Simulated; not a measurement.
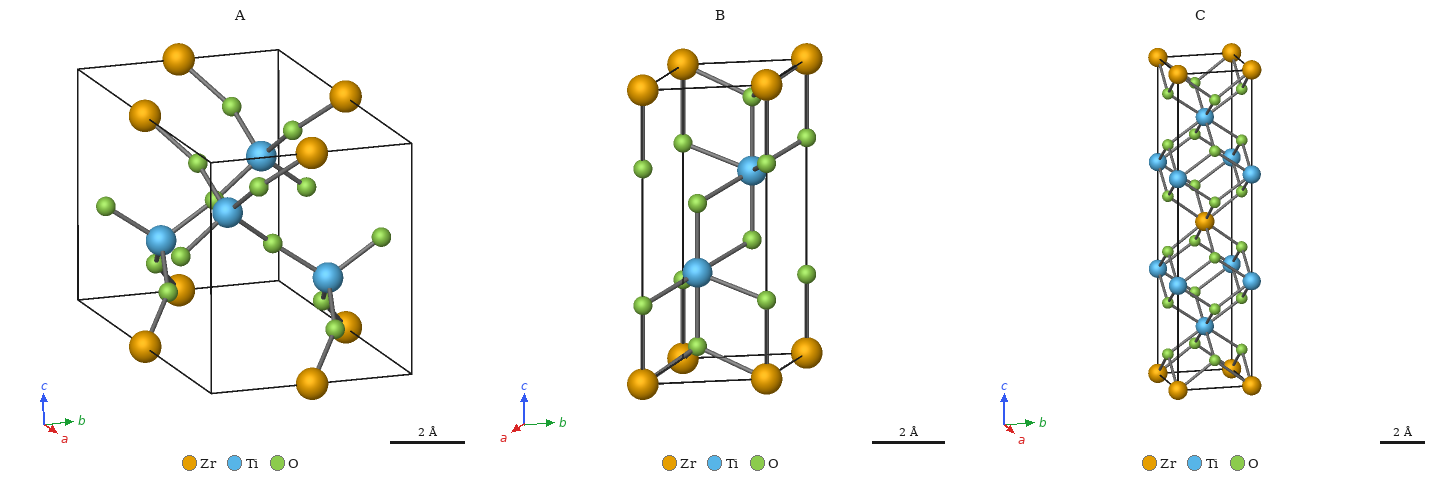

Three structures of ZrTi2O6, each relaxed to rest (conventional cells in solid outline, small ones repeated, each panel with its own scale). Method: DFT PBE, scalar-relativistic, plane waves, PAW, without spin polarisation.

Name the structure in each panel.

A: 18 atoms a cell on a base-centred monoclinic lattice, C2; B: 9 atoms a cell on a primitive hexagonal lattice, P-3m1; C: 18 atoms a cell on a body-centred tetragonal lattice, I4/mmm.

Rank them by energy, lowest first.

A, then B (+144 meV/atom) and C (+162 meV/atom), energies at zero smearing.

Collect the results in a table.

| panel | structure | E − E(lowest) (meV/atom) | volume (Å³/atom) | gap (eV) |
| --- | --- | --- | --- | --- |
| A | C2 | 0 | 21.8 | 3.67 |
| B | P-3m1 | 144 | 10.0 | 1.57 |
| C | I4/mmm | 162 | 10.0 | 1.29 |

Some of these may be structure types tried for this composition rather than known phases, and the most stable form need not be among them. Gaps are taken on the k-mesh, the band path or extra points of each run.

Cost: 3 timed runs behind this (PBE cell relaxation; inputs of 9 atoms) took 66 s to 2.7 min of wall time each, on 1 to 4 threads of Arm Neoverse V1 or Intel Xeon 6975P-C (Granite Rapids). The hosts were shared with other jobs. The program was a development build.
